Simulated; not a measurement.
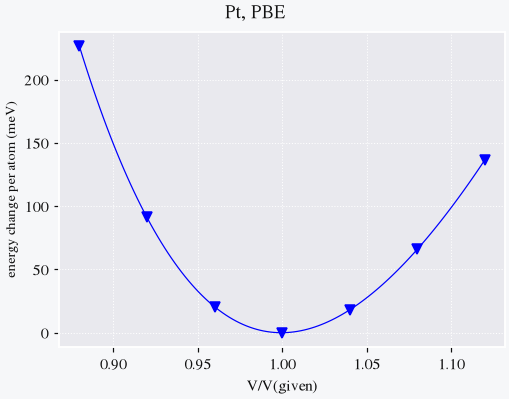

The plot gives the computed energy change per atom against V/V(given) for Pt, space group P6_3/mmc (No. 194).

Starting cell:
```xyz
4
Lattice="2.7833 0.0000 0.0000 -1.3916 2.4104 0.0000 0.0000 0.0000 9.3569" Properties=species:S:1:pos:R:3 pbc="T T T"
Pt   -1.3916    2.4104    9.3569
Pt   -1.3916    2.4104    4.6784
Pt    0.0000    1.6069    2.3392
Pt    1.3916    0.8035    7.0177
```

Computed with an electronic-structure code: plane-wave DFT, scalar-relativistic PAW made under PBE with cores redone for the functional, no dispersion; the given relaxed cell is scaled uniformly, energy at zero smearing counts from the unscaled cell, pressure at the given Fermi-Dirac smearing is positive in compression. Level: PBE, spin-polarised. The state reached is without moments.

```json
{"setting": "wave cutoff", "value": "420 eV"}
{"setting": "smearing width", "value": "0.05 eV"}
{"setting": "k mesh", "value": "15×15×4"}
```

V(given) is 15.69 Å³/atom.

From this curve and the settings, what does the calculation give for the pressure at the same points?

The pressure falls from 44.38 GPa at V/V(given) 0.88 to −20.34 GPa at 1.12, and changes sign near 1.00.

```
V/V(given)  pressure (GPa)
      0.88           44.38
      0.92           25.69
      0.96           11.20
      1.00           -0.01
      1.04           -8.64
      1.08          -15.28
      1.12          -20.34
```

Limits of the calculation: search for a lower magnetic state is off.

Timing: 7 timed runs behind this (PBE equation of state; inputs of 4 atoms) took 10 to 15 s of wall time each (median 13 s), on 2 threads of Intel Xeon 6975P-C (Granite Rapids). Launch command: `dft run input.yaml --threads 2 --pin off --max-ram 6144MiB --backend cpu --events-out ev --progress --plain --runs-dir out`. The hosts were shared with other jobs. The program was a development build.
